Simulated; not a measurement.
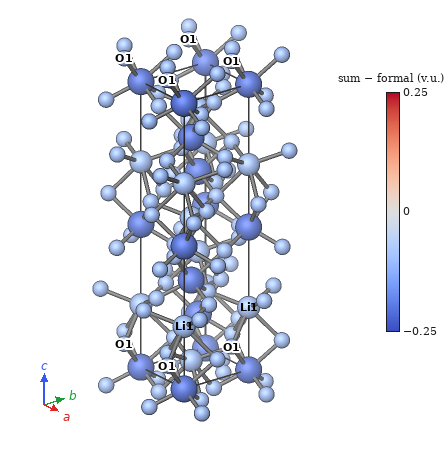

Atoms of LiNbO3 in space group R3c coloured by their computed bond-valence sum less the size of their formal valence (view slightly off an axis).

Bond valence s = exp((R0 − d)/b), R0 fitted to published crystal structures with b = 0.37 Å, summed over all anions within 5 Å; R0 in Å: Li+–O 1.449; Nb5+–O 1.908.

Source of the atomic positions: coordinates from a relaxation with the program, DFT, PBE, plane waves, PAW; the starting structure was generated, so it need not be a known form of this composition.

```
Li Nb O
1.0
     5.19029    0.00000    0.00000
    -2.59514    4.49492    0.00000
     0.00000    0.00000   14.01539
Li Nb O
6 6 18
Direct
  0.00000 0.00000 0.21838
  0.66667 0.33333 0.05171
  0.66667 0.33333 0.55171
  0.33333 0.66667 0.38504
  0.33333 0.66667 0.88504
  0.00000 0.00000 0.71838
  0.33333 0.66667 0.16618
  0.66667 0.33333 0.33285
  0.00000 0.00000 0.49952
  0.33333 0.66667 0.66618
  0.66667 0.33333 0.83285
  0.00000 0.00000 0.99952
  0.03868 0.71415 0.10337
  0.67547 0.96132 0.10337
  0.00881 0.38082 0.27004
  0.28585 0.32453 0.10337
  0.37201 0.99119 0.27004
  0.61918 0.62799 0.27004
  0.70534 0.04748 0.43670
  0.34214 0.29466 0.43670
  0.67547 0.71415 0.60337
  0.95252 0.65786 0.43670
  0.03868 0.32453 0.60337
  0.28585 0.96132 0.60337
  0.37201 0.38082 0.77004
  0.00881 0.62799 0.77004
  0.34214 0.04748 0.93670
  0.61918 0.99119 0.77004
  0.70534 0.65786 0.93670
  0.95252 0.29466 0.93670
```

Site labels: Li1 at 0.000, 0.000, 0.218; Nb1 at 0.333, 0.667, 0.166; O1 at 0.039, 0.714, 0.103.

Question: Which site departs most from its formal valence?

Answer: Nb1, whose sum is 4.80 against 5: by this sum it is underbonded.

Question: Give the sums of all sites.

Answer:
```tsv
site	x, y, z	formal valence	bond-valence sum	difference
Li1	0.000, 0.000, 0.218	+1	0.91	-0.09
Nb1	0.333, 0.667, 0.166	+5	4.80	-0.20
O1	0.039, 0.714, 0.103	−2	1.90	-0.10
```

Question: Is the structure strained by this measure?

Answer: The global instability index (root mean square of the differences over all atoms) is 0.13 v.u.: moderate strain, common in real structures. Cells relaxed with PBE tend to have slightly long bonds, which would lower such sums; a cell held at other lengths needn't follow.

Cost: the PBE relaxation behind this (10 atoms in its input) took 24 s of wall time on 2 threads of AMD EPYC 7R13 (Zen 3), with a peak memory of 0.65 GiB. Launch command: `dft run input.yaml --threads 2 --pin off --max-ram 20275MiB --backend cpu --events-out ev --progress --plain --runs-dir out`. The host was shared, so the time is rough. The program was a development build.
